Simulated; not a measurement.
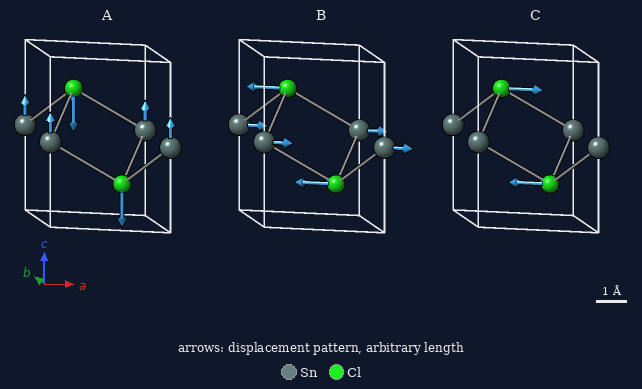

Modes of crystalline SnCl2 (a generated structure), space group P-3m1 (No. 164), at the zone centre (one member of each degenerate set). The blue arrows are the displacements of the atoms (eigenvector over the root of the mass), of arbitrary overall length and sign. The picture is a ball-and-stick view of the cell of the calculation, seen slightly off an axis.

Level of theory: DFT PBE+D3(BJ), scalar-relativistic, plane waves, PAW.

Frequencies are those without the non-analytic (LO–TO) term.

Question: Give the symmetry species and the selection rules of each.

Answer: A is A₂u, infrared-active by symmetry (172 cm⁻¹). B is E_u, infrared-active by symmetry (52 cm⁻¹). C is E_g, Raman-active by symmetry (149 cm⁻¹). The crystal has a centre of inversion, so no mode is both.

Run time: the PBE+D3(BJ) phonon run behind this needed 8.6 min (wall time) on one thread of Intel Xeon Platinum 8259CL (Skylake/Cascade Lake), with a peak memory of 1.4 GiB. The host was shared, and the program was a development build.
